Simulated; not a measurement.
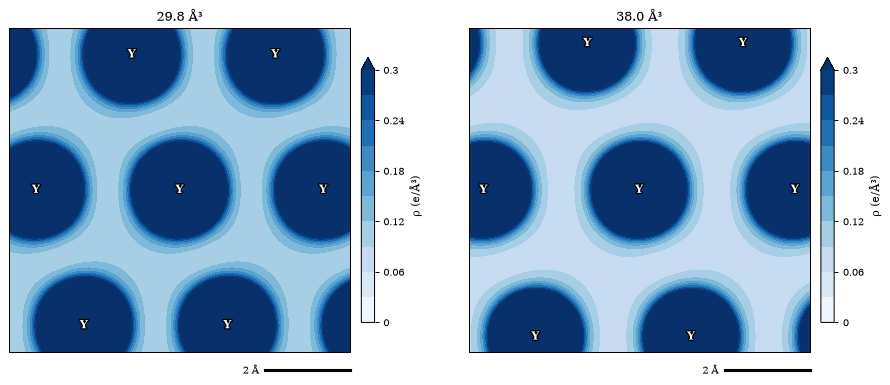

Y. The valence electron density of cells scaled evenly to different volumes (given per atom above each panel), on the (010) plane of each (indices in the axes of the cell below), at one length scale and on one colour scale.

A generated structure, not necessarily the stable one; computed without spin polarisation.

All numbers below come from an electronic-structure code, DFT, BLYP, plane waves (420 eV) with PAW, scalar-relativistic.

Core electrons are frozen (PAW), and the valence fields are smoothed inside the atomic spheres.

The largest cell:

```cif
data_structure
_symmetry_space_group_name_H-M 'P 1'
_symmetry_Int_Tables_number 1
_cell_length_a 3.6674
_cell_length_b 3.6674
_cell_length_c 3.6674
_cell_angle_alpha 109.471
_cell_angle_beta 109.471
_cell_angle_gamma 109.471
_cell_volume 37.97
loop_
_atom_site_label
_atom_site_type_symbol
_atom_site_fract_x
_atom_site_fract_y
_atom_site_fract_z
_atom_site_occupancy
Y1 Y 0.00000 0.00000 0.00000 1
```

| volume (Å³/atom) | Y–Y contact in the plane (Å) | ρ at its midpoint (e/Å³) | pressure (GPa) | 
| --- | --- | --- | --- |
| 29.83 | 3.384 | 0.099 | 5.8 | 
| 33.90 | 3.531 | ? | ? | 
| 37.97 | 3.667 | 0.075 | −3.5 | 

> What values belong in the row with question marks?

Over the known rows ln ρ falls by 0.98 per Å of Y–Y distance (the line through the two), which gives 0.086 e/Å³ at 3.531 Å; the calculation gives 0.084 e/Å³. For the pressure, a straight line in volume between the neighbouring rows gives 1.1 GPa; the calculation gives 0.0, lower because pressure rises ever faster on compression.

Cost: 3 timed runs behind this (BLYP equation of state) took 0.96 to 1.2 s of wall time each, on 2 threads of Arm Neoverse V1. Launch command: `dft run input.yaml --threads 2 --pin off --max-ram 5120MiB --backend cpu --events-out ev --progress --plain --runs-dir out`. The hosts were shared, so the times are rough. The program was a development build.
